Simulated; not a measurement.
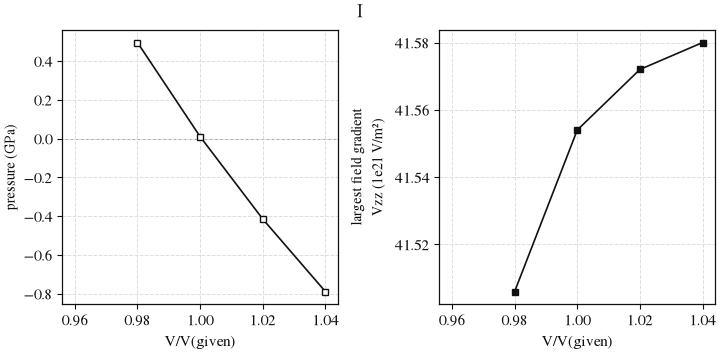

The picture above shows the pressure and largest field gradient Vzz against V/V(given) for I, space group P6_3/mmc (No. 194).

Cell as given: a = 4.283 Å, b = 4.283 Å, c = 4.883 Å, α = 90.00°, β = 90.00°, γ = 120.00°; 2 atoms.

How it was computed, with an electronic-structure code: periodic Kohn-Sham DFT of a crystal at fixed atoms, scaled to the stated factor times the given cell; pressure positive in compression. Level: PBE.

- method: frozen-core PAW
- relativity: scalar
- k mesh: 15×15×8
- occupations: Fermi–Dirac
- smearing width: 0.05 eV
- wave cutoff: 420 eV
- PAW set: soft_2

V(given) is 38.78 Å³/atom.

The point at V/V(given) 0.96 is left out of the plot. What does the calculation give there?

| V/V(given) | pressure (GPa) | largest field gradient Vzz (1e21 V/m²) |
| --- | --- | --- |
| 0.96 | 1.046 | 41.433 |

Limits of the calculation: field gradient without spin-orbit coupling on heavy atoms; no gap: field gradients move with the k mesh; no spin-orbit coupling on heavy atoms; the atomic fractions, and in a volume scan the shape, are frozen while scaling, which makes layered, chain and framework solids too stiff.

Run times: 5 timed runs behind this (inputs of 2 atoms) took 20 to 39 s of wall time each (median 20 s), on one thread (processor not recorded). The program was a development build.
